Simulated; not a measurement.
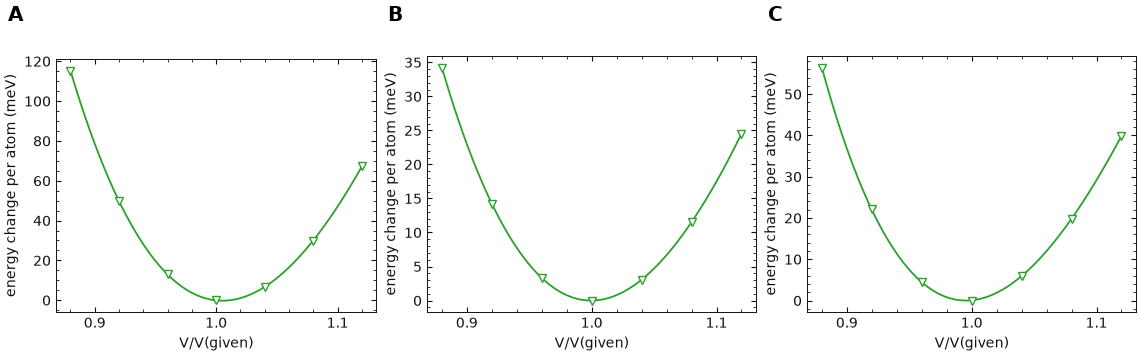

Each panel shows the energy change per atom against V/V(given) for one of these solids: Be, Fd-3m (No. 227), 15.0 Å³/atom; Ga, Im-3m (No. 229), 18.2 Å³/atom; V, Pm-3m (No. 221), 14.3 Å³/atom.

How it was computed, with an electronic-structure code: plane-wave DFT, scalar-relativistic PAW made under PBE with cores redone for the functional, no dispersion; the given relaxed cell is scaled uniformly, energy at zero smearing counts from the unscaled cell, pressure at the given Fermi-Dirac smearing is positive in compression. Level: r2SCAN, no spin polarisation.

### Match the panels to the solids.

A is V (energy change per atom from 0 meV to 115 meV, V0 14.4 Å³/atom, B0 136 GPa); B is Be (energy change per atom from 0.00 meV to 34.23 meV, V0 14.99 Å³/atom, B0 42.6 GPa); C is Ga (energy change per atom from 0.00 meV to 56.40 meV, V0 18.12 Å³/atom, B0 57.5 GPa).

Timing: 21 timed runs behind this (r2SCAN equation of state) took 3.7 to 7.9 s of wall time each (median 4.7 s), on one thread of Intel Xeon Platinum 8259CL (Skylake/Cascade Lake). The hosts were shared, and the program was a development build.
